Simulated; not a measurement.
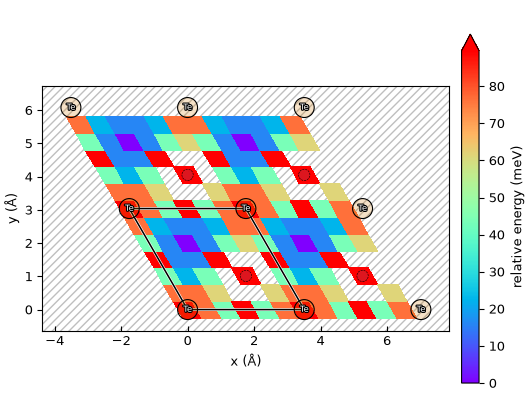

Energy landscape of Cl on a two-dimensional sheet of Te₂W of the 1H type (12 atoms of substrate and one adsorbate in a 2 × 2 cell). 
- Cl is moved over the surface cell; relaxed at each place: the height of the adsorbate's atoms; substrate rigid; the origin of the map has the adsorbate above Te5.
- Places are given modulo a cell vector. The map is drawn in real space over the plane of the surface.
- The grid has 6 × 6 points; 9 points were computed and 21 follow by symmetry. At 6 points there is no value.
- Places are given in fractions of the 1 × 1 surface cell.
- Energies are in meV, from the lowest grid point.
- Level of theory: DFT PBE+D3(BJ), scalar-relativistic, plane waves, PAW. Settings: cutoff 420 eV, k-mesh 6×6×1, gaussian smearing 0.05 eV, spin-polarised.

In the figure: one coloured cell a grid point, labelled circles for the atoms of the top layer and small ones for the second layer, the outline of one cell of the 2 × 2 shown, one colour for all values above the top of the scale, hatched blanks where no value was computed. 

> Summarise what can be read from the map.

The lowest grid point is at a threefold hollow, (2/6, 4/6) of the cell vectors. The highest grid point, a threefold hollow over a second-layer W atom, (4/6, 2/6) of the cell vectors, lies 216 meV above the lowest. At the lowest point the adsorbate has 3 Te at 3.07 Å as nearest neighbours, at the highest 3 Te at 3.14 Å. Its relaxed height above the top atom is 2.31 Å at the lowest and 2.40 Å at the highest point.

The input of one point:

```yaml
crystal:
  lattice:
    - [7.0196753453, 0.0, 0.0]
    - [-3.5098376726, 6.0792171753, 0.0]
    - [0.0, 0.0, 19.1482051904]
  atoms:
    - { symbol: W, position: [0.0, 0.0, 0.3041591908] }
    - { symbol: W, position: [0.0, 0.5, 0.3041591908] }
    - { symbol: W, position: [0.5, 0.0, 0.3041591908] }
    - { symbol: W, position: [0.5, 0.5, 0.3041591908] }
    - { symbol: Te, position: [0.1666666667, 0.3333333333, 0.3994215183] }
    - { symbol: Te, position: [0.1666666667, 0.8333333333, 0.3994215183] }
    - { symbol: Te, position: [0.6666666667, 0.3333333333, 0.3994215183] }
    - { symbol: Te, position: [0.6666666667, 0.8333333333, 0.3994215183] }
    - { symbol: Te, position: [0.1666666667, 0.3333333333, 0.2088968632] }
    - { symbol: Te, position: [0.1666666667, 0.8333333333, 0.2088968632] }
    - { symbol: Te, position: [0.6666666667, 0.3333333333, 0.2088968632] }
    - { symbol: Te, position: [0.6666666667, 0.8333333333, 0.2088968632] }
    - { symbol: Cl, position: [0.3333333333, 0.6666666667, 0.4844074997], spin: 1.0 }
basis:
  ecutwfc: 420
kpoints:
  mp_grid: { grid: [6, 6, 1] }
hamiltonian:
  xc: pbe
  pseudopotentials: { kind: paw, paw: { folder: soft_1 } }
  dispersion: d3bj
scf:
  occupations: { method: gaussian, width: 0.05 }
output:
  forces: true
  eigenvalues: true
  populations: true
magnetization:
  spin_polarized: true
relax:
  adjacent_minimum: "off"
  f_tol: 0.025
  max_steps: 16
  constraints:
    - { sites: [0, 1, 2, 3, 4, 5, 6, 7, 8, 9, 10, 11] }
    - { sites: [12], fix: xy }
efield:
  axis: 3
  dipole_correction: true
  ramp_width: 0.04
```

Each point was launched as `dft run input.yaml --threads 4 --pin off --max-ram 12288MiB --backend cpu --events-out ev --progress --plain --runs-dir out`. Time for the 9 points that were run: 61 min on 4 threads of Arm Neoverse V2, with other jobs on the host.
